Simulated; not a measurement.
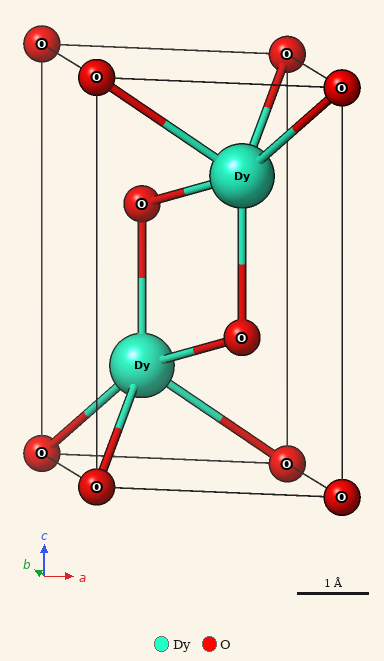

Normal modes of solid Dy2O3 (a generated structure), space group P-3m1 (No. 164), at the zone centre. The picture is a ball-and-stick view of the cell of the calculation, seen slightly off an axis.

These are results of DFT PBE, scalar-relativistic, plane waves, PAW; 4f electrons in the core of a trivalent norm-conserving potential, not measurements.

Input
```yaml
crystal:
  lattice:
    - [3.6656067668, 0.0, 0.0]
    - [-1.8328033834, 3.1745085803, 0.0]
    - [0.0, 0.0, 5.8786061765]
  atoms:
    - { symbol: Dy, position: [0.3333333333, 0.6666666667, 0.2507150304] }
    - { symbol: Dy, position: [0.6666666667, 0.3333333333, 0.7492849696] }
    - { symbol: O, position: [0.0, 0.0, 0.0] }
    - { symbol: O, position: [0.3333333333, 0.6666666667, 0.6454066167] }
    - { symbol: O, position: [0.6666666667, 0.3333333333, 0.3545933833] }
basis:
  ecutwfc: 630
kpoints:
  mp_grid: { grid: [6, 6, 4] }
hamiltonian:
  xc: pbe
  pseudopotentials:
    kind: paw
    paw: { Dy: "pseudopotentials/pbe/nc/lanthanide_3plus/Dy.nc.paw" }
scf:
  occupations: { method: fixed }
output:
  eigenvalues: true
phonons:
  method: dfpt
  dielectric: true
  rigid_motions: translations
  eigenvectors: true
  qmesh: [2, 2, 1]
  temperatures: { t_max: 1000, t_step: 100 }
  qpath:
    path:
      - [[0.0, 0.0, 0.0], [0.5, 0.0, 0.0], [0.33333333, 0.33333333, 0.0], [0.0, 0.0, 0.0], [0.0, 0.0, 0.5], [0.5, 0.0, 0.5], [0.33333333, 0.33333333, 0.5], [0.0, 0.0, 0.5]]
      - [[0.5, 0.0, 0.5], [0.5, 0.0, 0.0]]
      - [[0.33333333, 0.33333333, 0.5], [0.33333333, 0.33333333, 0.0]]
    npoints: 8
```

Launched with:
```bash
dft run input.yaml --threads 1 --pin off --max-ram 2560MiB --backend cpu --events-out ev --progress --plain --runs-dir out
```

Frequencies are those without the non-analytic (LO–TO) term.

**Give the spectrum at this point.**

The calculation's cell holds 5 atoms, so there are 12 optical modes, in 8 levels. The optical modes span 2E_g + 2A₁g + 2E_u + 2A₂u. No level is unstable.

```tsv
level	symmetry	frequency (cm⁻¹)	activity
1	E_g	100	Raman-active
2	A₁g	181	Raman-active
3	E_u	188	infrared-active
4	A₂u	214	infrared-active
5	E_u	437	infrared-active
6	A₁g	459	Raman-active
7	A₂u	469	infrared-active
8	E_g	485	Raman-active
```

The modes drawn as arrows (one member of each degenerate set), 6 of the levels:

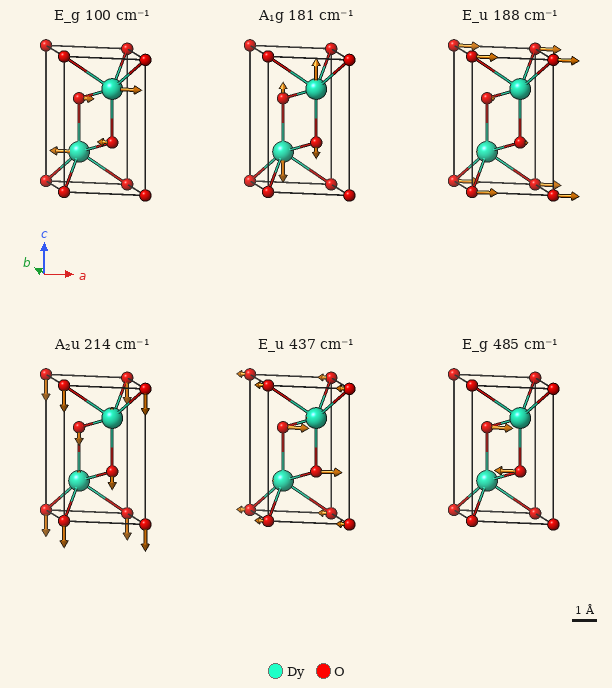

The PBE phonon run behind this needed 12 min of wall time on one thread of AMD EPYC (Zen 3), with a peak memory of 0.96 GiB. The host was shared, so the time is rough. The program was a development build.
